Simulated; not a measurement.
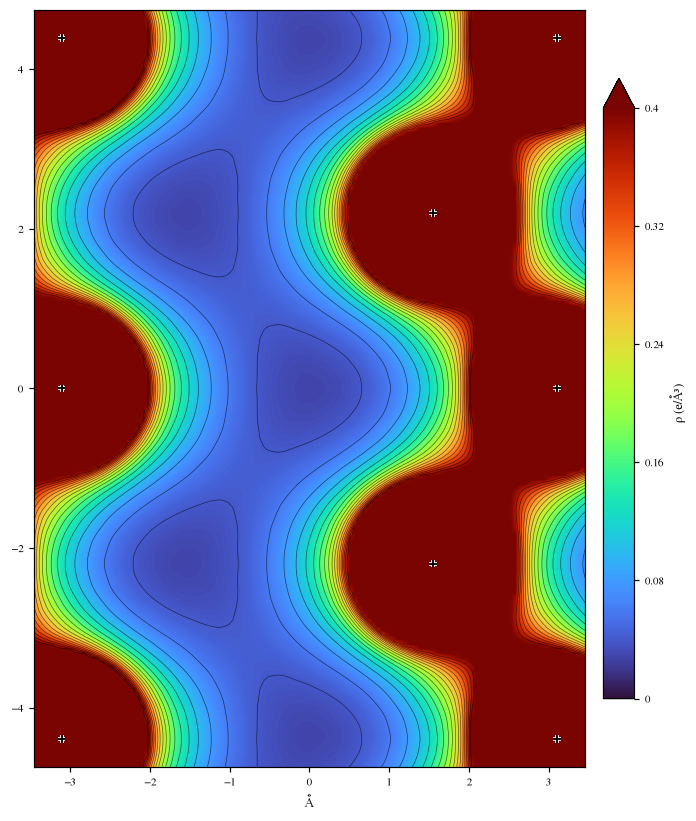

The valence charge density (pseudo) on a plane through atoms (crosses mark nuclei in the plane).

Method: DFT, PBE, PAW with the program's default frozen-core files, scalar-relativistic.

Candidates:
A. GdBi, a = 6.41 Å, b = 6.41 Å, c = 6.41 Å, α = 90.00°, β = 90.00°, γ = 90.00°. Space group Fm-3m; computed without spin polarisation.
B. Ta, a = 6.21 Å, b = 6.21 Å, c = 6.21 Å, α = 90.00°, β = 90.00°, γ = 90.00°. Space group Fd-3m; computed pressure about −3 GPa in this cell.
C. MgSe, a = 6.00 Å, b = 6.00 Å, c = 6.00 Å, α = 90.00°, β = 90.00°, γ = 90.00°. Space group F-43m.

**Which candidate gave the map?**

Candidate B: Ta on the (011) plane of the conventional cell, which holds Ta. Ta–Ta (2.69 Å): ρ at the midpoint is about 0.46 e/Å³.

Cost: 3 timed runs behind this (inputs of 2 atoms) took 2.1 to 19 s of wall time each, on one thread of Arm Neoverse V2 or Intel Xeon 6975P-C (Granite Rapids), where recorded. Some hosts were shared, and the program was a development build.
